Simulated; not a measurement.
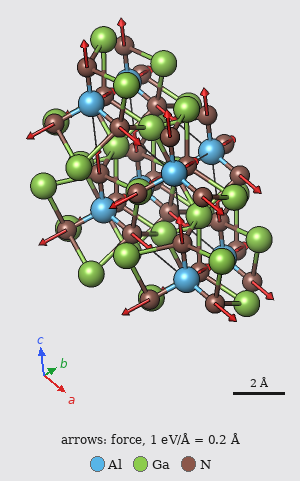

Starting geometry of a crystal of AlGa3N4 (built on the NbTl3S4-217 type type) with the computed forces as red arrows. The picture is a ball-and-stick view of the cell of the calculation, seen slightly off an axis.

Theory: DFT, PBEsol, plane waves, PAW.

The input:
```yaml
crystal:
  lattice:
    - [-2.81644511, 2.81644511, 2.81644511]
    - [2.81644511, -2.81644511, 2.81644511]
    - [2.81644511, 2.81644511, -2.81644511]
  atoms:
    - { symbol: Al, position: [0.0, 0.0, 0.0] }
    - { symbol: Ga, position: [0.0, 0.5, 0.5] }
    - { symbol: Ga, position: [0.5, 0.0, 0.5] }
    - { symbol: Ga, position: [0.5, 0.5, 0.0] }
    - { symbol: "N", position: [0.34217077, 0.0, 0.0] }
    - { symbol: "N", position: [0.0, 0.34217077, 0.0] }
    - { symbol: "N", position: [0.0, 0.0, 0.34217077] }
    - { symbol: "N", position: [0.65782923, 0.65782923, 0.65782923] }
kpoints:
  mp_grid: { grid: [6, 6, 6] }
hamiltonian:
  xc: pbesol
scf:
  occupations: { method: fermi_dirac, width: 0.03 }
relax:
  f_tol: 0.01
  cell: {}
  max_steps: 120
```

Command:
```bash
dft run input.yaml --threads 4 --pin off --max-ram 4608MiB --backend cpu --events-out ev --progress --plain --runs-dir out
```

What follows when this structure is relaxed?

It isn't relaxed: the largest force vector, on N atoms, is 6.50 eV/Å. The atoms end up moving mostly along the starting forces (cosine between the two patterns 1.00). The largest moves relative to the cell, 0.26 Å, are those of N5, N6, N7 and N8. N8 goes along [−1 −1 −1]. Al and Ga stay in place. Cell: a = b = c 4.878 → 4.666 Å (−4.3 %). Volume −12.5 %. Among the contacts that change: Al1–N5 1.669 → 1.855 Å, Ga2–N5 2.300 → 2.220 Å. Bond angles that change, for instance: N5–Ga2–N8 72.7° → 86.0°, N5–Ga2–N6 130.5° → 122.3°, Al1–N6–Ga2 88.9° → 82.2°. The space group stays I-43m (No. 217). The energy falls by 3.072 eV per cell of the calculation in 6 accepted moves (8 points after the start). Largest force component: 3.8 eV/Å at the start, 0.00063 eV/Å at the end. The pressure goes from 3.74 to 0.01 GPa. At 2 points the geometry stayed and the basis and grid were re-selected for the new cell (energy shift of 19.8 meV per cell of the calculation at most each time).

Cost: the PBEsol relaxation behind this (8 atoms in its input) took 15 s on 4 threads of Arm Neoverse V1, with a peak memory of 0.39 GiB. The host was shared with other jobs. The program was a development build.
